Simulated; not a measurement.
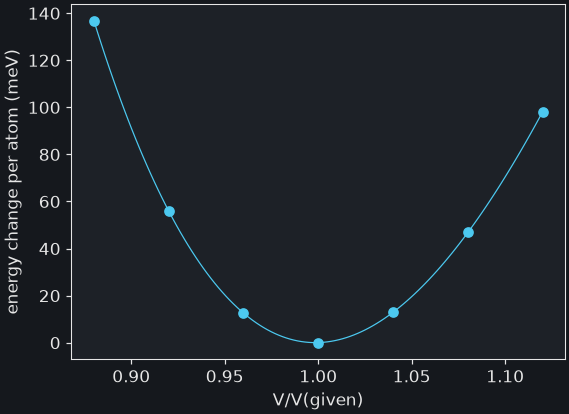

The picture above shows the energy change per atom against V/V(given).

Method: plane-wave DFT, scalar-relativistic PAW made under PBE with cores redone for the functional, no dispersion; the given relaxed cell is scaled uniformly, energy at zero smearing counts from the unscaled cell, pressure at the given Fermi-Dirac smearing is positive in compression. Level: PBEsol, no spin polarisation.

Question: For which of these solids was it computed?
A. Sn, I4_1/amd (No. 141), 26.9 Å³/atom
B. V, Im-3m (No. 229), 13.0 Å³/atom
C. In, Im-3m (No. 229), 25.9 Å³/atom

Answer: B, V: energy change per atom from 0 meV to 137 meV, V0 12.94 Å³/atom, B0 197 GPa. The others give: Sn, energy change per atom from 0.00 meV to 83.42 meV, V0 26.87 Å³/atom, B0 56.1 GPa; In, energy change per atom from 0.00 meV to 62.32 meV, V0 25.76 Å³/atom, B0 44.6 GPa.

For Sn, limits of the calculation: bonds stretch with the cell, so the curve is stiffer than the relaxed crystal.

Cost: 21 timed runs behind this (PBEsol equation of state) needed 0.65 to 30 s of wall time each (median 1.7 s), on 2 to 4 threads (processor not recorded). The program was a development build.
